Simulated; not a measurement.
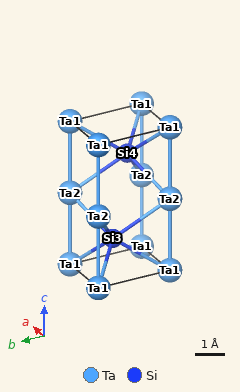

This is the input geometry for a relaxation of solid TaSi (built on the nickel arsenide_194 type) (coarse preliminary run). The picture is a ball-and-stick view of the cell of the calculation, seen from a free direction.

Case: nickel arsenide type (P6_3/mmc, No. 194).

Method: DFT PBE, scalar-relativistic, plane waves, PAW.

Input
```yaml
crystal:
  lattice:
    - [3.6101615783, 0.0, 0.0]
    - [-1.8050807892, 3.1264916386, 0.0]
    - [0.0, 0.0, 5.1573741158]
  atoms:
    - { symbol: Ta, position: [0.0, 0.0, 0.0] }
    - { symbol: Ta, position: [0.0, 0.0, 0.5] }
    - { symbol: Si, position: [0.3333333333, 0.6666666667, 0.25] }
    - { symbol: Si, position: [0.6666666667, 0.3333333333, 0.75] }
basis:
  ecutwfc: 420
kpoints:
  mp_grid: { grid: [6, 6, 4] }
hamiltonian:
  xc: pbe
scf:
  occupations: { method: gaussian, width: 0.1 }
  lower_state_search: "off"
output:
  forces: true
  stress: true
  eigenvalues: true
relax:
  adjacent_minimum: "off"
  f_tol: 0.04
  max_steps: 70
  cell: { stress_tol: 0.4 }
```

Command:
```bash
dft run input.yaml --threads 1 --pin off --max-ram 2560MiB --backend cpu --events-out ev --progress --plain --runs-dir out
```

### Predict the outcome.

No atom moves by more than 0.005 Å relative to the cell. Cell: a = b 3.610 → 3.038 Å (−15.8 %), c 5.157 → 8.022 Å (+55.5 %). Volume +10.2 %. Among the contacts that change: Ta1–Ta2 2.579 → 4.011 Å, Ta1–Ta1 3.610 → 3.038 Å, Si3–Si3 3.610 → 3.038 Å, Ta1–Si3 2.451 → 2.664 Å. Near contacts open: Ta1–Ta2 (2.58 → 4.01 Å). Among the angles between lasting bonds that change: Ta1–Si3–Ta2 63.5° → 97.7°, Ta1–Si3–Ta1 94.9° → 69.5°, Si3–Ta1–Si4 85.1° → 110.5°. The space group stays P6_3/mmc (No. 194). The energy falls by 912 meV per atom in 16 accepted moves (18 points after the start). All forces vanish by symmetry, so only the cell relaxes. The pressure goes from 59.16 to 0.06 GPa. At 2 points the geometry stayed and the basis and grid were re-selected for the new cell (energy shift of 32.4 meV per atom at most each time). Cost: 18 s on 1 thread of Intel(R) Xeon(R) 6975P-C (Granite Rapids) (shared host), peak memory 0.41 GiB.

The structure at the end:

```xyz
4
Lattice="3.0381 0.0000 0.0000 -1.5190 2.6311 0.0000 0.0000 0.0000 8.0221" Properties=species:S:1:pos:R:3 pbc="T T T"
Ta    0.0000    0.0000    0.0000
Ta    0.0000    0.0000    4.0110
Si    0.0000    1.7540    2.0055
Si    1.5190    0.8770    6.0165
```

The end point in the same view:

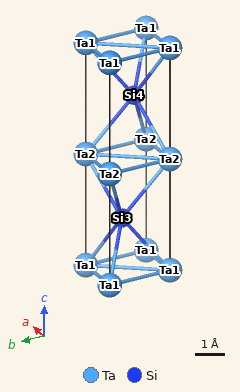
